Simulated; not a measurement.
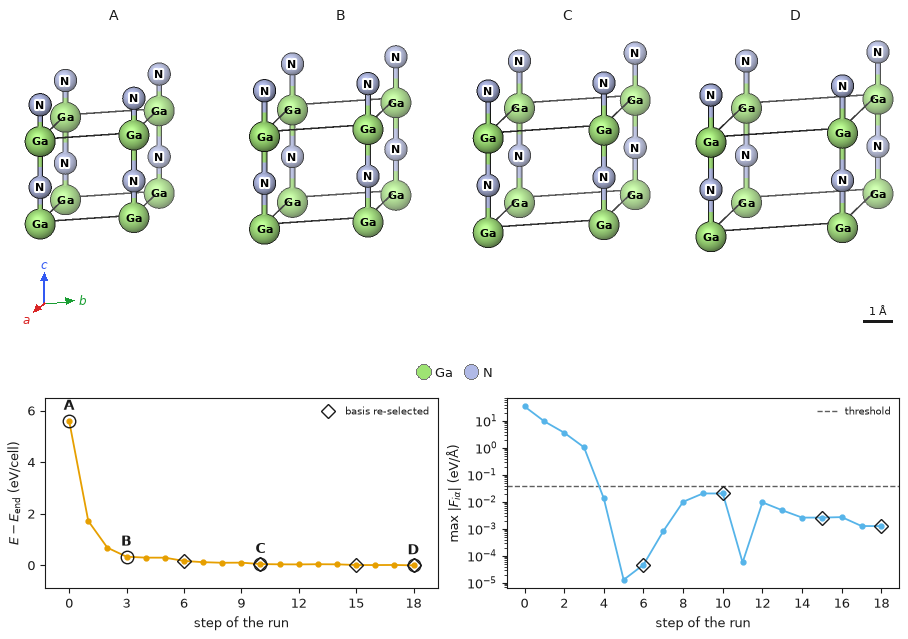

Frames of a relaxation of solid GaN (a generated structure, set up in P6mm) (coarse preliminary run), marked on the history of the run. The picture is a ball-and-stick view of the cell of the calculation, seen slightly off an axis.

The calculation used DFT PBE, scalar-relativistic, plane waves, PAW. (plane-wave cutoff 420 eV; k-point mesh 6 × 6 × 6; occupations gaussian; smearing width 0.1 eV; no spin polarisation; cell and atoms relaxed; force threshold 0.04 eV/Å; at most 70 steps)

> Describe the path.

The largest moves relative to the cell, 0.094 Å, are those of Ga and N atoms. Largest moves by element: Ga 0.094 Å, N 0.094 Å. Cell: a = b 3.362 → 4.719 Å (+40.3 %), c 2.962 → 3.389 Å (+14.4 %). Volume +125.3 %. Near-neighbour distances that change, for instance: Ga–N 1.316 → 1.695 Å, Ga–N 1.646 → 1.694 Å. The space group (tolerance 0.01 Å) goes from P6mm (No. 183) to P6/mmm (No. 191). The energy falls by 5.604 eV per cell of the calculation in 14 accepted moves (18 points after the start). Largest force component: 34 eV/Å at the start, 0.0013 eV/Å at the end. Pressure: 109.87 GPa at the start and 0.14 GPa at the end. The SCF was repeated 4 times at an unchanged geometry on a basis and grid sized afresh for the cell, which shifted the energy by 0.126 eV per cell of the calculation at most. Cost: 41 s on 1 thread of Intel(R) Xeon(R) Platinum 8259CL CPU @ 2.50GHz (Skylake/Cascade Lake), with other jobs on the host, peak memory 0.37 GiB. Energy changes below include the shifts from bases selected anew. From step 0 to 3: Ga and N atoms move most (0.09 Å), volume +36.6 %, energy −5.269 eV per cell of the calculation. From step 3 to 10: volume +27.8 %, energy −0.286 eV per cell of the calculation. From step 10 to 18: volume +29.1 %, energy −50.1 meV per cell of the calculation.

| step | E − E(0), meV/atom | largest force component, eV/Å | pressure, GPa | volume, Å³/atom | note |
| --- | --- | --- | --- | --- | --- |
| 0 | 0.00 | 34.1698 | 109.87 | 14.501 |  |
| 1 | -1941.54 | 9.5646 | 50.36 | 15.399 |  |
| 2 | -2459.92 | 3.6404 | 22.08 | 17.553 |  |
| 3 | -2634.26 | 1.0504 | 5.85 | 19.801 |  |
| 4 | -2652.69 | 0.0134 | -0.47 | 20.569 |  |
| 5 | -2653.10 | 0.0000 | 0.02 | 20.446 |  |
| 6 | -2716.18 | 0.0000 | 3.39 | 20.446 | same geometry, new basis |
| 7 | -2740.41 | 0.0008 | 1.90 | 22.065 |  |
| 8 | -2751.75 | 0.0101 | 0.48 | 24.010 |  |
| 9 | -2749.67 | 0.0205 | -0.25 | 25.301 |  |
| 10 | -2777.01 | 0.0204 | 0.68 | 25.301 | same geometry, new basis |
| 11 | -2782.14 | 0.0001 | 0.67 | 26.517 |  |
| 12 | -2783.74 | 0.0096 | 0.31 | 28.611 |  |
| 13 | -2780.16 | 0.0049 | -0.17 | 29.900 |  |
| 14 | -2782.21 | 0.0026 | 0.02 | 29.330 |  |
| 15 | -2795.42 | 0.0026 | 0.29 | 29.330 | same geometry, new basis |
| 16 | -2796.48 | 0.0027 | 0.23 | 30.440 |  |
| 17 | -2794.61 | 0.0013 | 0.08 | 32.676 |  |
| 18 | -2802.07 | 0.0013 | 0.14 | 32.676 | same geometry, new basis |
